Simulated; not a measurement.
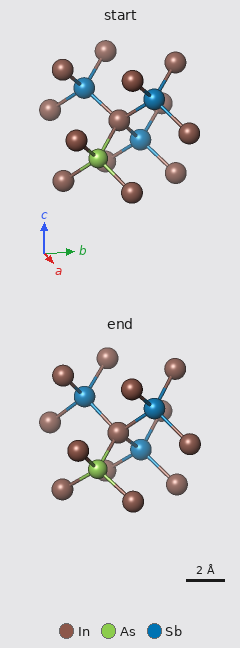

The structure of crystalline In$_{32}$As$_{24}$Sb$_{8}$ (a generated structure, set up in P1) before (top) and after (bottom) a relaxation, at one scale.

The picture is a ball-and-stick view of the atoms within 5.0 Å of the atom that moves most (axes of the cell of the calculation (origin shifted)), seen slightly off an axis.

All numbers below come from DFT, PBEsol, PAW, plane waves. Set-up: plane-wave cutoff 420 eV; k-point mesh 1 × 1 × 1; mesh shifted by (0.25, 0.25, 0.25); no spin polarisation; cell relaxed at fixed shape; force threshold 0.03 eV/Å; at most 80 steps.

**Summarise the run.**

The atom that moves furthest relative to the cell is an In atom (0.21 Å along [2 −1 −2]). Largest moves by element: In 0.21 Å, As 0.14 Å, Sb 0.09 Å. The drawn cell changes as follows: a = b = c 12.391 → 12.388 Å (0.0 %); the volume changes by −0.1 %. Near-neighbour distances that change, for instance: In–Sb 2.641 → 2.795 Å, In–Sb 2.645 → 2.777 Å, In–Sb 2.658 → 2.787 Å, In–Sb 2.692 → 2.790 Å. Among the angles between lasting bonds that change: In–Sb–In 109.9° → 104.2°, In–Sb–In 109.4° → 104.6°, Sb–In–Sb 111.3° → 106.6°. The space group stays P1 (No. 1). After 4 geometry steps the energy has fallen by 32.8 meV per atom. Largest force component: 1.7 eV/Å at the start, 0.0093 eV/Å at the end. The pressure goes from 0.40 to −0.01 GPa. Cost: 12 s on 1 × NVIDIA GB300 Max-Q with 8 threads of Arm Neoverse-V2, peak memory 2.4 GiB.
